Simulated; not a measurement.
SnO

Input

```
crystal:
  lattice:
    - [3.1109097022, 0.0, 0.0]
    - [0.0, 3.1109097022, 0.0]
    - [0.0, 0.0, 3.1109097022]
  atoms:
    - { symbol: Sn, position: [0.0, 0.0, 0.0] }
    - { symbol: O, position: [0.5, 0.5, 0.5] }
hamiltonian:
  xc: pbe
  pseudopotentials: { kind: paw }
kpoints:
  mp_grid: { grid: [9, 9, 9] }
scf:
  occupations: { method: fermi_dirac, width: 0.05 }
output:
  forces: true
  stress: true
  eigenvalues: true
  write_density: true
  write_potential: true
  elf: true
  volumetric_format: npy
```

Run with:

```sh
dft run input.yaml --threads 2 --pin off --max-ram 5632MiB --backend cpu --events-out ev --progress --plain --runs-dir out
```

Below, planes, directions and counts refer to the conventional cell (a = 3.11 Å, b = 3.11 Å, c = 3.11 Å, α = 90.00°, β = 90.00°, γ = 90.00°).

Space group Pm-3m; a generated structure, not necessarily the stable one; computed pressure about 2 GPa in this cell.

Computed with Kohn-Sham DFT of a periodic cell, PBE, built-in PAW.

The density is the valence pseudo-density of a PAW calculation; it isn't the true density close to the nuclei.

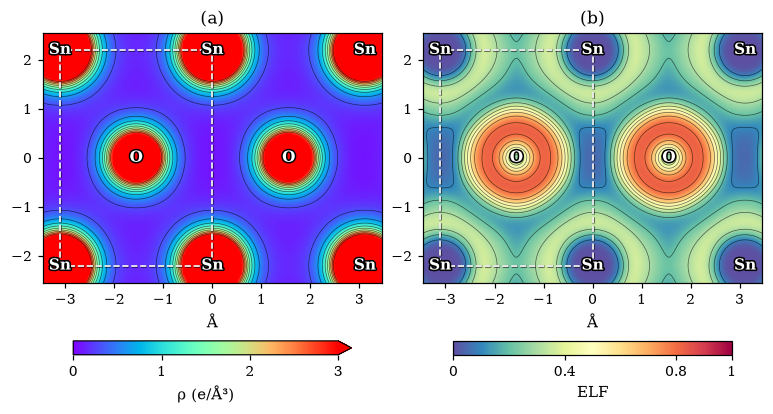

Figure 1. (a) valence electron density; (b) electron localisation function on the (110) plane of the conventional cell.

Interpret the plot.

- The section cuts through Sn and O sites.
- Sn–O (2.69 Å): the density is about 0.21 e/Å³ at the midpoint; the ELF is about 0.15 at the midpoint (no shared electron pair shows on this line).
- Between the atoms the lowest density in this plane is 0.08 e/Å³.

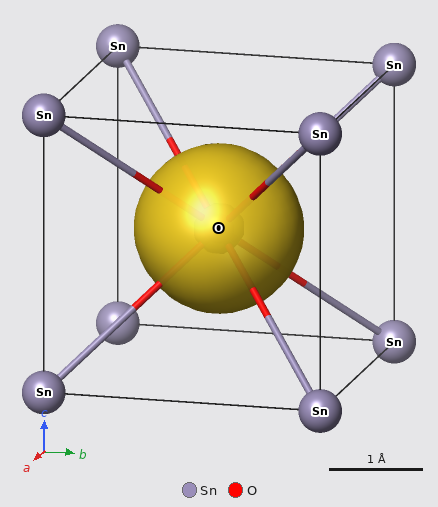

Figure 2. Isosurface of the ELF at 0.6 (yellow), seen slightly off an axis. Only the valence region is drawn (cores and ρ < 0.01 e/Å³ removed). Sticks mark near contacts.

Identify the bonds, lone pairs and shells in this picture.

The ELF exceeds this value in one region wrapped around O (its valence shell), counted in one cell of 2 atoms. Regions shared between cells count once.

Does the calculation give a band gap?

It is gapped, with a Kohn–Sham gap of 0.43 eV on the k-point mesh (the band edges may lie off the mesh, which would make the gap smaller).
